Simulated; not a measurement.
**Band-structure calculation of RbCdF3**

RbCdF3 (P4/mmm, 5 atoms in the cell), computed with DFT, r2SCAN, plane waves, PAW, no spin polarisation.

The structure was built on a prototype by a generator; it need not be a known phase. The geometry comes from this level: r2SCAN (a point of a series of strains). It belongs to a series of runs on one base structure; here: epitaxial_xy strain +2.0%.

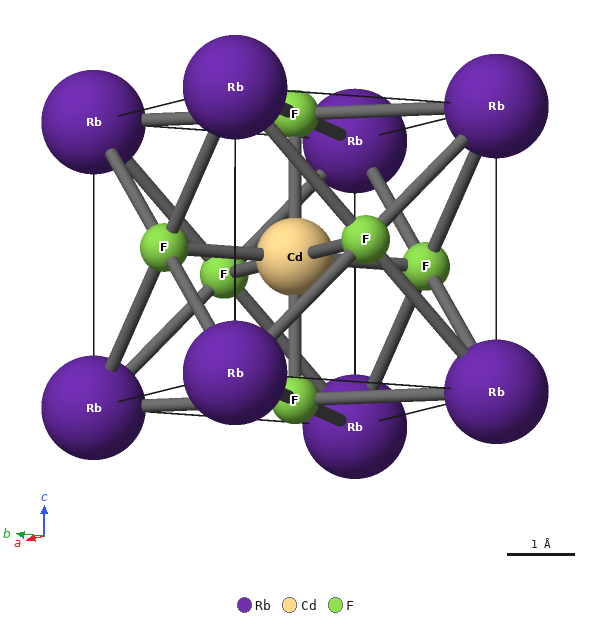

**Figure 1.** The structure (ball-and-stick view of the cell of the calculation, seen at an oblique angle).

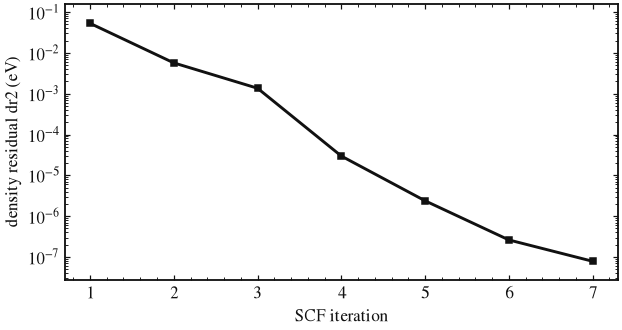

**Figure 2.** Convergence of the self-consistent field: density residual dr2 against the SCF iteration. The residual falls at every step.

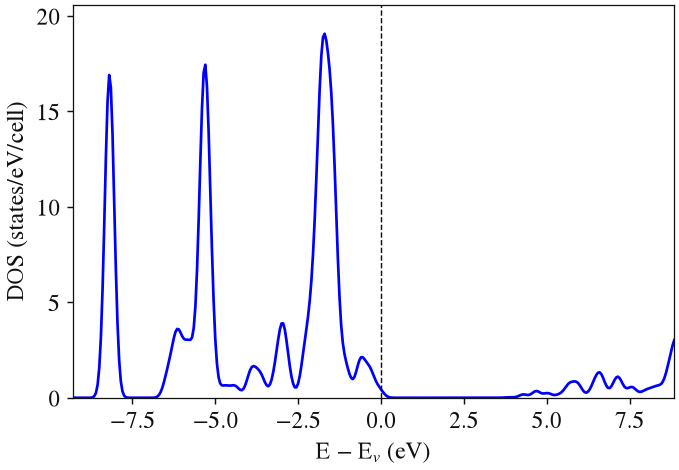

**Figure 3.** Density of states (the curve is built from the levels of the k mesh with Gaussians 0.3 eV wide, which also blur the band edges), with energies from the valence-band top. There is a gap of 3.84 eV on the k-point mesh. Small ripples come from the finite k-point mesh.

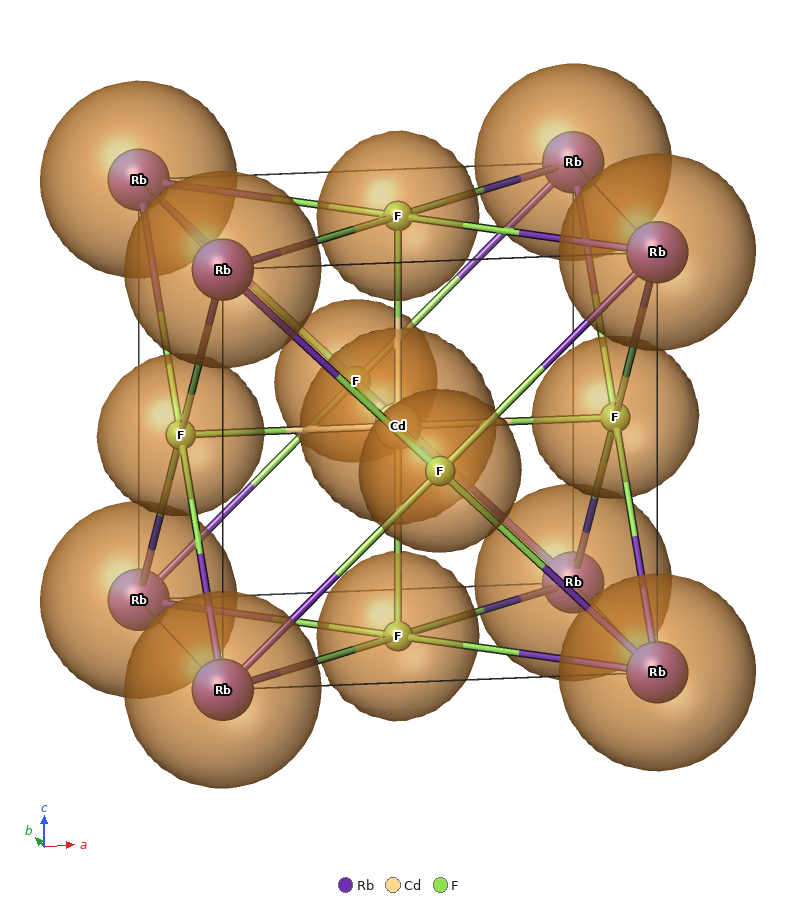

**Figure 4.** Isosurface of the valence pseudo-density at 0.6 e/Å³ (orange), seen slightly off an axis. Sticks mark near contacts. The outline is the cell set on symmetry axes. At this value the density breaks into separate islands; it holds about 80 % of the electrons treated as valence (semicore included). It is pinched off along the Cd–F (2.18 Å), Rb–F (3.14 Å), Cd–F (2.25 Å) and Rb–F (3.18 Å) contacts. On the grid the lowest density along these lines, outside the cores, is 0.42 e/Å³ (Cd–F, 2.18 Å), 0.05 e/Å³ (Rb–F, 3.14 Å), 0.36 e/Å³ (Cd–F, 2.25 Å) and 0.05 e/Å³ (Rb–F, 3.18 Å). The plotted fields are those of the smooth pseudo-waves, so they aren't physical inside the PAW spheres.

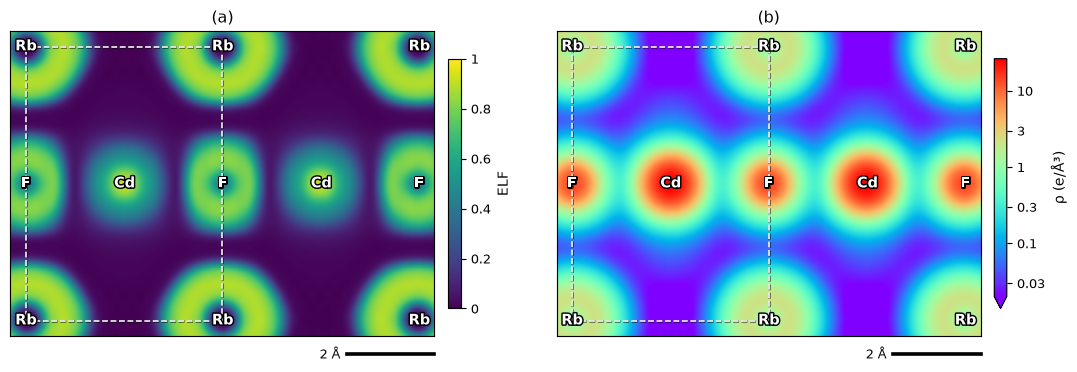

**Figure 5.** (a) ELF; (b) valence pseudo-density on the (101̄) plane of the conventional cell. Cd–F (2.25 Å): ρ at the midpoint is about 0.38 e/Å³; the ELF is about 0.05 at the midpoint. Away from the nuclei the density in this plane falls to 0.008 e/Å³ at its lowest. The strong features right at Rb and Cd lie inside the PAW spheres (semicore, d or f shells) and say nothing about bonding.

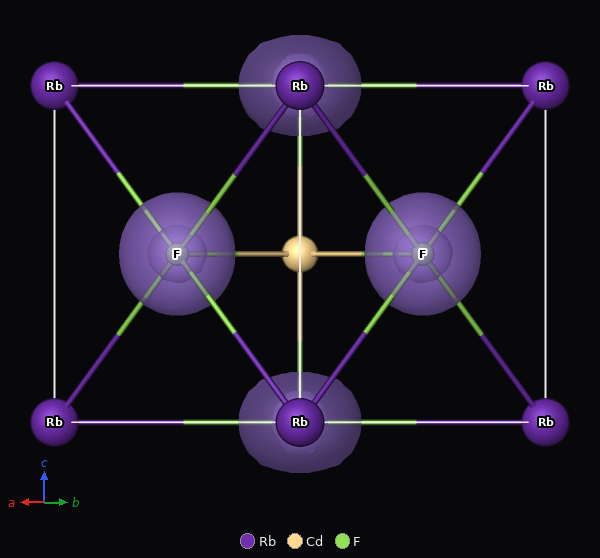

**Figure 6.** Isosurface of the ELF at 0.75 (purple), seen along [110]. Only the valence region is drawn (cores and ρ < 0.01 e/Å³ removed). Sticks mark near contacts. The outline is the cell set on symmetry axes. Values along some short contacts: Cd–F (2.18 Å): the ELF peaks at about 0.80 in the valence shell of F, 0.6 Å from its nucleus, and drops to about 0.05 between the two atoms. Rb–F (3.14 Å): the ELF is about 0 at the midpoint, as expected for two separate closed shells.

The input that produced these results follows, with the program's output.

### Input file
```yaml
crystal:
  lattice:
    - [4.5028827374, 0.0, 0.0]
    - [0.0, 4.5028827374, 0.0]
    - [0.0, 0.0, 4.3686577337]
  atoms:
    - { symbol: Rb, position: [0.0, 0.0, 0.0] }
    - { symbol: Cd, position: [0.5, 0.5, 0.5] }
    - { symbol: F, position: [0.5, 0.5, 0.0] }
    - { symbol: F, position: [0.5, 0.0, 0.5] }
    - { symbol: F, position: [0.0, 0.5, 0.5] }
kpoints:
  mp_grid: { grid: [6, 6, 6] }
  band_path:
    path: [[0.0, 0.0, 0.0], [0.0, 0.5, 0.0], [0.5, 0.5, 0.0], [0.5, 0.5, 0.5]]
    npoints: 1
hamiltonian:
  xc: r2scan
scf:
  occupations: { method: fixed }
  n_extra_bands: 5
output:
  forces: true
  stress: true
  eigenvalues: true
  write_density: true
  write_potential: true
  elf: true
  volumetric_format: npy
```

Launched with:
```bash
dft run input.yaml --threads 4 --pin off --max-ram 4608MiB --backend cpu --events-out ev --progress --plain --runs-dir out
```

### Log
```
scf.n_extra_bands = 5 over 25 filled bands (N_el = 50.0): the run solves 30 bands
Engine: dft, aarch64-unknown-linux-gnu
Pseudopotentials: kind: paw
Pseudopotential: Rb, paw, valence charge 9, recommended cutoff 500 eV (meta_gga), Rb.paw
Pseudopotential: Cd, paw, valence charge 20, recommended cutoff 500 eV (meta_gga), Cd.paw
Pseudopotential: F, paw, valence charge 7, recommended cutoff 500 eV (meta_gga), F.paw
Functional definition: r2SCAN
  parameter k0 = 0.174
  parameter k1 = 0.065
  parameter a1 = 4.9479
  exchange = r2scan_x(k0 = k0, k1 = k1, a1 = a1)
  correlation = r2scan_c
Crystal: 5 atoms, lattice volume = 88.579 Å³
Basis set: ecut = 500 eV, 2243 PW (Γ), exchange–correlation on 144×144×128 points (64 copies of the dense FFT grid, shifted against one another)
Bands: 30, of which v1, the nominal top of the filled ones, is band 25 counted from 1 (24 counted from 0)
Symmetry: 16 space group operations
Space group: P4/mmm (ITA 123), of the structure as read, at distance tolerance 4.5e-5 Å
k-points: 40 of 216
Non-local potential: Rb, projectors of the file, l = 0: 3, l = 1: 2, l = 2: 2
Non-local potential: Cd, projectors of the file, l = 0: 3, l = 1: 2, l = 2: 2, l = 3: 1
Non-local potential: F, projectors of the file, l = 0: 2, l = 1: 2, l = 2: 1
PAW form: soft (Blöchl's): semilocal exchange-correlation on the pseudo side does not see the compensation charge
PAW frozen core: Rb, regenerated for the run's functional (the file was generated under x = pbe(κ = 0.804, μ = 0.2195149727645171), c = pbe(β = 0.06672455060314922))
PAW frozen core: Cd, regenerated for the run's functional (the file was generated under x = pbe(κ = 0.804, μ = 0.2195149727645171), c = pbe(β = 0.06672455060314922))
PAW frozen core: F, regenerated for the run's functional (the file was generated under x = pbe(κ = 0.804, μ = 0.2195149727645171), c = pbe(β = 0.06672455060314922))
PAW one-centre angular grid: Rb, 302 points (default); XC on 160 Gauss nodes
PAW one-centre angular grid: Cd, 590 points (default); XC on 160 Gauss nodes
PAW one-centre angular grid: F, 302 points (default); XC on 160 Gauss nodes
Initial density: superposition of atomic densities (neutral atoms: chi_scale 0, normalization atom), corrected by the library's trained network
Initial wavefunctions: pseudopotential atomic-orbital guess
Functional: x = r2scan, c = r2scan; τ floored in thin density (d = 2e-4 eV/Å³)
SCF iter   1: F=—  HF=-13980.210778 eV  |F-HF|=—  |Δ(HF+E_count)|=         —  Δρ=8.73e-3  dr2=5.30e-2  dr2_τ=9.77e-2  ethr=1.77e-3  ⟨swp⟩=5.0  Hψ=4354  notcnv=0  defer=94
preconditioner: auto → Resta (q_TF=auto, 2.480 Å⁻¹)  ε∞=3.3  [insulator: Δε(μ)=3.978 eV  Ē_g=16.952 eV  n_scr=26 (ndim 8)  ℏωp=25.6 eV  f_vac=0.109  ε∞_Penn≈3.3]
SCF iter   2: F=—  HF=-13980.274720 eV  |F-HF|=—  |Δ(HF+E_count)|=   6.39e-2  Δρ=4.13e-3  dr2=5.69e-3  dr2_τ=1.76e-3  ethr=1.06e-4  ⟨swp⟩=3.0  Hψ=2512  notcnv=0  defer=117
SCF iter   3: F=—  HF=-13980.275047 eV  |F-HF|=—  |Δ(HF+E_count)|=   3.27e-4  Δρ=1.68e-3  dr2=1.36e-3  dr2_τ=2.42e-4  ethr=1.14e-5  ⟨swp⟩=2.1  Hψ=1245  notcnv=0  defer=118
SCF iter   4: F=—  HF=-13980.274921 eV  |F-HF|=—  |Δ(HF+E_count)|=   1.25e-4  Δρ=2.40e-4  dr2=2.97e-5  dr2_τ=5.11e-6  ethr=2.72e-6  ⟨swp⟩=2.1  Hψ=1830  notcnv=0  defer=118
SCF iter   5: F=—  HF=-13980.274941 eV  |F-HF|=—  |Δ(HF+E_count)|=   1.96e-5  Δρ=6.46e-5  dr2=2.38e-6  dr2_τ=5.16e-7  ethr=5.93e-8  ⟨swp⟩=2.0  Hψ=2030  notcnv=0  defer=112
SCF iter   6: F=—  HF=-13980.274942 eV  |F-HF|=—  |Δ(HF+E_count)|=   7.45e-7  Δρ=2.15e-5  dr2=2.62e-7  dr2_τ=3.63e-8  ethr=4.76e-9  ⟨swp⟩=2.0  Hψ=2120  notcnv=0  defer=115
SCF iter   7: F=-13980.274942 eV  HF=-13980.274942 eV  |F-HF|=3.66e-8  |Δ(HF+E_count)|=   6.84e-8  Δρ=1.22e-5  dr2=7.86e-8  dr2_τ=9.37e-9  ethr=2.00e-10  ⟨swp⟩=15.7  Hψ=10300  notcnv=0
SCF 1 converged in 7 iterations: F = -13980.274942 eV  dr2 = 7.86e-8
  greatest PAW one-centre occupation: 1.003 electrons in one spin orbital (limit 2), on the Cd atom at site 1 (counted from 0), in its partial waves of l = 1
NSCF: frozen V_eff on 4 k-points
SCF converged after 7 iterations
Free energy (F): -13980.274942 eV
Harris-Foulkes:  -13980.274942 eV  (|F-HF|=3.66e-8)
Internal energy: -13980.274942 eV  (E = F + TS)
E sigma→0 (E₀):  -13980.274942 eV
Fermi energy:    3.642142 eV
--- Per-component energies (eV) ---
  E_band       = -709.204477
  E_kinetic    = 1322.976642
  E_local      = -6528.972925  (includes V_loc(G=0)·N_el)
  E_nonlocal   = 428.599723
  E_hartree    = 2787.173639
  E_xc         = -530.897701
  E_vxc        = -745.501941  (∫ρ·V_xc dr)
  E_paw        = -7353.005481  (= ΣΔE_a)
  E_vpaw       = -811.884331  (= ΣTr[D̂ρ^β])
  E_aug_tail   = 0.003071  (compensation charges beyond the density's cutoff)
  E_vtau       = 51.231644  (kinetic-family band-sum trace: ∫τ·v_τ [+ j·A + Jᵃ·Aᵃ] dr)
  E_ewald      = -4105.346037
  E_core_change = -0.805873  (= ΣΔE_core)
  E_smearing   = -0.000000  (= −TS)
  E_closure    = 0.000000  (closes the sum)
  Σ components = -13980.274942   (vs F -13980.274942, Δ=0.00e0)
--- Forces (eV/Å), atoms counted from 1 ---
  atom   1  Rb     0.00000000     0.00000000     0.00000000
  atom   2  Cd     0.00000000     0.00000000     0.00000000
  atom   3  F      0.00000000    -0.00000000     0.00000000
  atom   4  F      0.00000000    -0.00000000     0.00000000
  atom   5  F      0.00000000    -0.00000000     0.00000000
  max |Σ_I F_I| component: 1.76e-28 eV/Å
--- Stress (GPa, compression-positive) ---
       -2.473277       0.000000       0.000000
        0.000000      -2.473277       0.000000
        0.000000       0.000000      -0.028799
  P = ⅓ Tr σ = -1.6585 GPa (-16.585 kbar)
--- Band table (eV; the first three rows and the last of 40) ---
  k-point 0: bands = ["-97.9662", "-58.1792", "-58.1792", "-58.1664", "-21.0015", "-18.3108", "-17.9976", "-17.9066", "-4.5272", "-4.5272", "-4.4949", "-1.5044", "-1.4976", "-1.4976", "-1.1293", "-1.0583", "0.3889", "0.5997", "0.5997", "1.8614", "1.8614", "2.0013", "2.0863", "2.0863", "2.0911", "7.4857", "12.3476", "12.4542", "13.4413", "14.9718"]
  k-point 1: bands = ["-97.9662", "-58.1792", "-58.1792", "-58.1665", "-20.9957", "-18.2838", "-18.0105", "-17.9058", "-4.5163", "-4.5163", "-4.5141", "-1.6745", "-1.5495", "-1.5495", "-1.5035", "-1.1289", "0.6353", "0.6353", "0.9257", "1.8914", "1.8914", "1.9640", "2.0032", "2.0685", "2.0685", "7.9588", "12.5539", "12.6528", "13.5419", "14.9247"]
  k-point 2: bands = ["-97.9662", "-58.1792", "-58.1792", "-58.1666", "-20.9840", "-18.2218", "-18.0439", "-17.9044", "-4.5522", "-4.4944", "-4.4944", "-2.4312", "-1.6448", "-1.6448", "-1.5018", "-1.1283", "0.6887", "0.6887", "1.4397", "1.8911", "1.9230", "1.9545", "1.9545", "2.0400", "2.0400", "9.1246", "12.2245", "13.0818", "14.5613", "14.5918"]
  k-point 39: bands = ["-97.9662", "-58.1793", "-58.1793", "-58.1667", "-20.9592", "-18.1856", "-17.9228", "-17.9228", "-4.7199", "-4.6940", "-4.6940", "-2.8576", "-2.6189", "-1.7993", "-1.7993", "-1.7385", "-1.0599", "1.9125", "1.9125", "1.9970", "2.3135", "2.3135", "2.3545", "3.4862", "3.6421", "11.9684", "11.9684", "12.0116", "12.9572", "15.6385"]
```

### File bands.tsv
```
# k_distance	band_0	band_1	band_2	band_3	band_4	band_5	band_6	band_7	band_8	band_9	band_10	band_11	band_12	band_13	band_14	band_15	band_16	band_17	band_18	band_19	band_20	band_21	band_22	band_23	band_24	band_25	band_26	band_27	band_28	band_29
# fermi_ev = 3.642142
# lock_threshold_ev = 1e-6
# [0, 0, 0] at k_distance = 0.000000
# [0, 0.5, 0] at k_distance = 0.697685
# [0.5, 0.5, 0] at k_distance = 1.395370
# [0.5, 0.5, 0.5] at k_distance = 2.114490
# levels_relative_to = fermi_ev
# free_energy_ev = -13980.274942
# largest_residual_norms_ev = 8.578e-4 1.019e-3 1.065e-3 9.864e-4 3.230e-4 5.883e-4 6.529e-4 7.136e-4 6.763e-4 5.953e-4 6.240e-4 7.029e-4 6.086e-4 6.128e-4 7.181e-4 9.203e-4 1.150e-3 1.119e-3 1.159e-3 8.347e-4 9.935e-4 1.828e-3 2.106e-3 1.572e-3 1.049e-3 1.221e-3 1.861e-3 1.497e-3 2.096e-3 3.123e-3
0.000000	-101.608320	-61.821299	-61.821299	-61.808541	-24.643630	-21.952948	-21.639698	-21.548717	-8.169331	-8.169331	-8.137024	-5.146535	-5.139705	-5.139705	-4.771403	-4.700477	-3.253278	-3.042472	-3.042472	-1.780750	-1.780750	-1.640850	-1.555869	-1.555869	-1.551061	3.843576	8.705450	8.812082	9.799115	11.329688
0.697685	-101.608322	-61.821482	-61.821298	-61.808533	-24.624147	-21.944155	-21.603213	-21.558772	-8.200718	-8.135625	-8.102576	-6.046279	-5.269277	-5.265483	-5.137201	-4.717567	-3.203815	-3.009664	-2.283068	-1.842974	-1.786195	-1.677423	-1.623193	-1.478992	-1.466793	6.220908	7.796357	9.495878	10.723909	11.057738
1.395370	-101.608320	-61.821475	-61.821475	-61.808527	-24.611327	-21.914632	-21.570441	-21.570441	-8.242485	-8.242485	-8.055565	-6.263998	-5.722909	-5.491024	-5.296921	-5.296921	-3.059624	-2.812426	-1.993817	-1.993817	-1.925637	-1.563547	-1.563547	-1.300488	-0.158049	7.315621	9.678458	9.757944	9.757944	11.717744
2.114490	-101.608323	-61.821464	-61.821464	-61.808853	-24.601350	-21.827782	-21.564983	-21.564983	-8.362091	-8.336115	-8.336115	-6.499755	-6.261011	-5.441444	-5.441444	-5.380674	-4.702068	-1.729603	-1.729603	-1.645187	-1.328613	-1.328613	-1.287631	-0.155951	0.000000	8.326221	8.326221	8.369496	9.315069	11.996369
```

### File rho_z.tsv
```
# z_ang	rho[e/angstrom^3]
# format = dft-planar-average/11
# lattice	4.502882737	0.000000000	0.000000000
# lattice	0.000000000	4.502882737	0.000000000
# lattice	0.000000000	0.000000000	4.368657734
# sites	5
# site	37	0.000000000	0.000000000	0.000000000
# site	48	2.251441369	2.251441369	2.184328867
# site	9	2.251441369	2.251441369	0.000000000
# site	9	2.251441369	0.000000000	2.184328867
# site	9	0.000000000	2.251441369	2.184328867
0.000000	7.204195e-1
0.136521	6.764032e-1
0.273041	5.660652e-1
0.409562	4.329012e-1
0.546082	3.120943e-1
0.682603	2.177885e-1
0.819123	1.507628e-1
0.955644	1.110029e-1
1.092164	9.856761e-2
1.228685	1.158938e-1
1.365206	1.760127e-1
1.501726	3.064452e-1
1.638247	5.445200e-1
1.774767	9.137840e-1
1.911288	1.362562e0
2.047808	1.741540e0
2.184329	1.889927e0
2.320849	1.741540e0
2.457370	1.362562e0
2.593891	9.137840e-1
2.730411	5.445200e-1
2.866932	3.064452e-1
3.003452	1.760127e-1
3.139973	1.158938e-1
3.276493	9.856761e-2
3.413014	1.110029e-1
3.549534	1.507628e-1
3.686055	2.177885e-1
3.822576	3.120943e-1
3.959096	4.329012e-1
4.095617	5.660652e-1
4.232137	6.764032e-1
```

### File v_z.tsv
```
# z_ang	v_es[eV]	v_tot[eV]
# format = dft-planar-average/11
# xc	r2scan
# density_cutoff_ev	2000
# datasets	Rb=:simpson_from_first_knot:soft:shift=0	Cd=:simpson_from_first_knot:soft:shift=0	F=:simpson_from_first_knot:soft:shift=0
# lattice	4.502882737	0.000000000	0.000000000
# lattice	0.000000000	4.502882737	0.000000000
# lattice	0.000000000	0.000000000	4.368657734
# sites	5
# site	37	0.000000000	0.000000000	0.000000000
# site	48	2.251441369	2.251441369	2.184328867
# site	9	2.251441369	2.251441369	0.000000000
# site	9	2.251441369	0.000000000	2.184328867
# site	9	0.000000000	2.251441369	2.184328867
0.000000	-3.695118e0	-1.442194e1
0.136521	-3.072678e0	-1.370819e1
0.273041	-1.290072e0	-1.158028e1
0.409562	1.247434e0	-8.449798e0
0.546082	3.963682e0	-4.937314e0
0.682603	6.185132e0	-1.824925e0
0.819123	7.422630e0	2.260596e-1
0.955644	7.996310e0	1.248328e0
1.092164	8.207325e0	1.598506e0
1.228685	8.006852e0	1.221320e0
1.365206	7.523964e0	-4.667216e-2
1.501726	6.620077e0	-2.228607e0
1.638247	4.853197e0	-5.394643e0
1.774767	2.864500e0	-8.651405e0
1.911288	1.163625e0	-1.139013e1
2.047808	2.806998e-2	-1.313872e1
2.184329	-3.462207e-1	-1.369712e1
2.320849	2.806998e-2	-1.313872e1
2.457370	1.163625e0	-1.139013e1
2.593891	2.864500e0	-8.651405e0
2.730411	4.853197e0	-5.394643e0
2.866932	6.620077e0	-2.228607e0
3.003452	7.523964e0	-4.667216e-2
3.139973	8.006852e0	1.221320e0
3.276493	8.207325e0	1.598506e0
3.413014	7.996310e0	1.248328e0
3.549534	7.422630e0	2.260596e-1
3.686055	6.185132e0	-1.824925e0
3.822576	3.963682e0	-4.937314e0
3.959096	1.247434e0	-8.449798e0
4.095617	-1.290072e0	-1.158028e1
4.232137	-3.072678e0	-1.370819e1
```

### Results in brief

```tsv
quantity	value
outcome	converged
space group (tolerance 0.01 Å)	P4/mmm (123)
electrons treated	50
free energy	−13980.2749 eV
Fermi energy	3.642 eV
gap on the k-point mesh	3.84 eV
pressure	−1.66 GPa
largest force (length of the vector)	under 0.001 eV/Å
hardware	4 threads of Arm Neoverse V1, 24 GiB of memory available, shared host
wall time	5.2 s (CPU time 20 s)
peak memory	0.61 GiB
```
